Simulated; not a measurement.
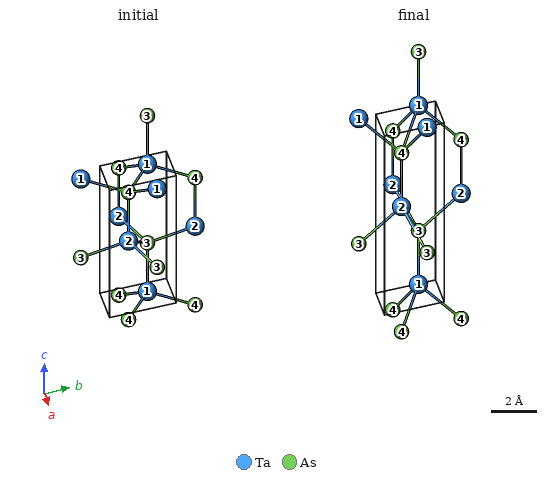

The structure of a crystal of TaAs (built on the wurtzite_186 type) (coarse preliminary run) before (left) and after (right) a relaxation, at one scale.

The picture is a ball-and-stick view of the cell of the calculation, seen from a free direction.

Case: wurtzite type (P6_3mc, No. 186).

Level of theory: DFT PBE, scalar-relativistic, plane waves, PAW. (plane-wave cutoff 420 eV; k-point mesh 6 × 6 × 4; occupations gaussian; smearing width 0.1 eV; no spin polarisation; cell and atoms relaxed; force threshold 0.04 eV/Å; at most 70 steps)

### What changed between the two?

After 13 accepted moves (15 points after the start) the energy has fallen by 4.637 eV per cell of the calculation. The largest force component goes from 0.53 to 0.00012 eV/Å. Pressure: 54.41 GPa at the start and 0.02 GPa at the end. The SCF was repeated twice at an unchanged geometry on a basis and grid sized afresh for the cell, which shifted the energy by 0.220 eV per cell of the calculation at most. The largest moves relative to the cell, 0.34 Å, are those of Ta1, Ta2, As3 and As4. As4 goes along −c. Largest moves by element: As 0.34 Å, Ta 0.34 Å. The drawn cell changes as follows: a = b 3.749 → 3.357 Å (−10.4 %), c 6.003 → 8.442 Å (+40.6 %); the volume changes by +12.8 %. Near-neighbour distances that change, for instance: Ta1–Ta1 3.749 → 3.357 Å, Ta1–As4 2.277 → 2.568 Å, Ta1–As3 2.294 → 2.536 Å. Bond angles that change, for instance: As4–Ta1–As4 110.8° → 81.6°, Ta2–As3–Ta2 110.8° → 81.6°, As3–Ta1–As4 108.1° → 131.0°. The space group stays P6_3mc (No. 186).

Run time: the PBE cell relaxation behind this (4 atoms in its input) took 1.7 min on one thread of Arm Neoverse V1, with a peak memory of 0.35 GiB. Command: `dft run input.yaml --threads 1 --pin off --max-ram 2560MiB --backend cpu --events-out ev --progress --plain --runs-dir out`. The host was shared with other jobs. The program was a development build.
